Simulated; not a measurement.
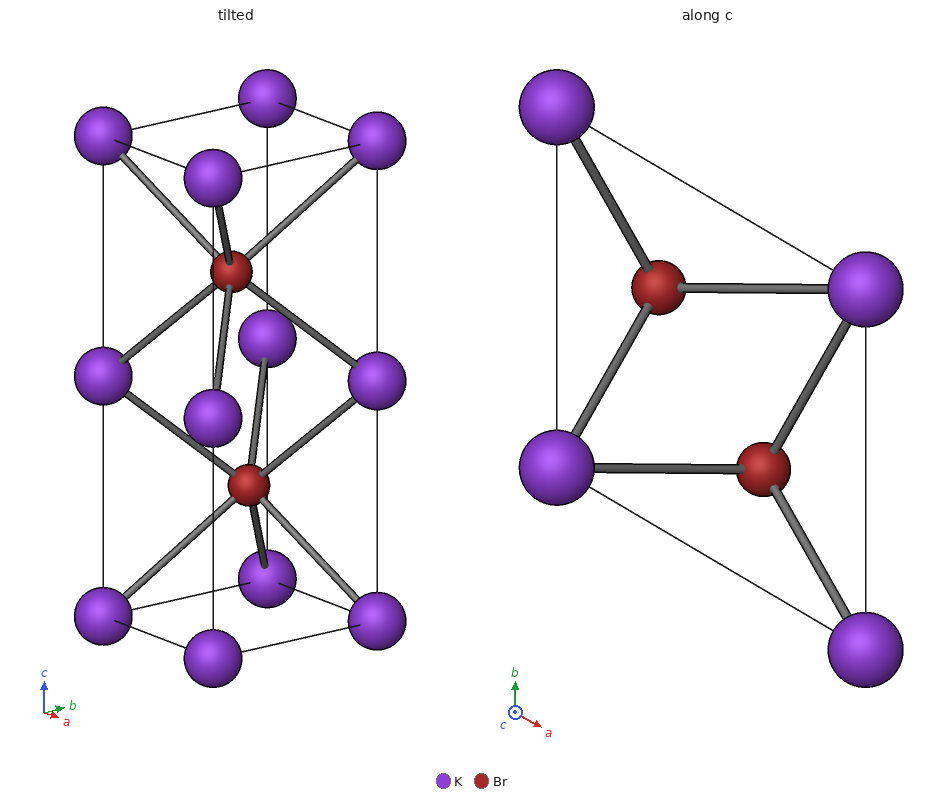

Structure drawing (ball-and-stick), viewed slightly off an axis and along the c axis. The frame is the unit cell; atoms at its boundary are shown with their periodic copies.

KBr, a = 4.559 Å, b = 4.584 Å, c = 8.020 Å, α = 90.00°, β = 90.00°, γ = 120.54°. Strictly the space group is P2_1/m (No. 11, within 0.01 Å). It is a distorted form of a primitive hexagonal structure, space group P6_3/mmc (No. 194) within 0.25 Å: nickel arsenide (NiAs) type. Provenance: a structure type filled with these elements by a generator (whether the compound takes this form wasn't checked). The cell was then strained or its atoms displaced on purpose. The program was used for an electronic-structure calculation on it.

This one geometry was computed with an electronic-structure code (DFT, plane waves, PAW) at three levels of theory: r2SCAN, PBE and HSE06. It was relaxed with r2SCAN and then strained.

**How does the band gap change with the level of theory?**

PBE: a gap of 4.34 eV, direct; r2SCAN: a gap of 4.98 eV, direct; HSE06: a gap of 5.50 eV, direct.

**Collect the results in a table.**

| level | cutoff (eV) | k-mesh of the run's cell | gap (eV) | pressure (GPa) |
| --- | --- | --- | --- | --- |
| r2SCAN | 500 | 6×6×4 | 4.98 | 0.0 |
| PBE | 420 | 6×6×4 | 4.34 | 0.7 |
| HSE06 | 420 | 6×6×2 | 5.50 | 0.4 |

Gaps are taken on the k-mesh, the band path or extra points of each run.

Wall-clock times with 4 atoms in the input: PBE single point, 3.2 s; r2SCAN single point, 6.4 s; HSE06 single point, 86 s. They ran on 4 threads (processor not recorded). Launch command: `dft run input.yaml --threads 4 --pin off --max-ram 3686MiB --backend cpu --events-out ev --progress --plain --runs-dir out`. This isn't a like-for-like benchmark. The program was a development build.
